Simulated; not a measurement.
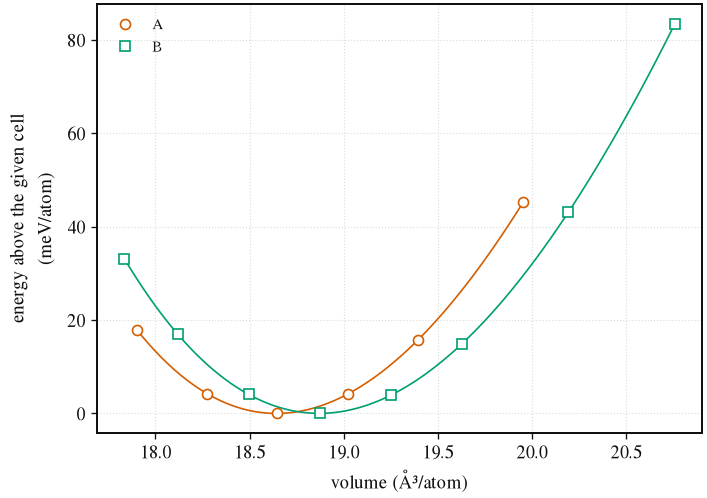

The figure compares two calculations of the energy against volume, each curve from its own zero. The first is for ZrPt, space group Pm-3m (No. 221) (cell built by us, not taken from a database).

The cell holds 2 atoms.

How it was computed, with an electronic-structure code: plane-wave density functional theory, PAW datasets, Gaussian smearing 0.05 eV: equation of state, the given cell scaled in volume with shape and atoms relaxed at each volume (as far as symmetry leaves them free); third-order Birch-Murnaghan fit. Level: PBE, no spin polarisation.

PAW set soft_2; wave cutoff 420 eV; k mesh 10×10×10; symmetry use detected.

In the second, the level changes from PBE to r2SCAN, each curve being scaled from that level's own relaxed cell. The second calculation uses wave cutoff 500.0 eV.

Which of A and B is the second calculation, and what did the change do?

Answer. A. The equilibrium volume falls from 18.87 to 18.64 Å³/atom (−1.2 %) and the bulk modulus rises from 169 to 180 GPa (+6.5 %).

V0 and the bulk modulus come from third-order Birch–Murnaghan fits.

Wall-clock times with 2 atoms in the input, where recorded: PBE single point (8 runs), 1.4 to 9.3 s each; r2SCAN single point (6 runs), 3.4 to 15 s each. They ran on 2 threads of Arm Neoverse V1. Each time covers all that its run computed. The hosts were shared with other jobs. The program was a development build.
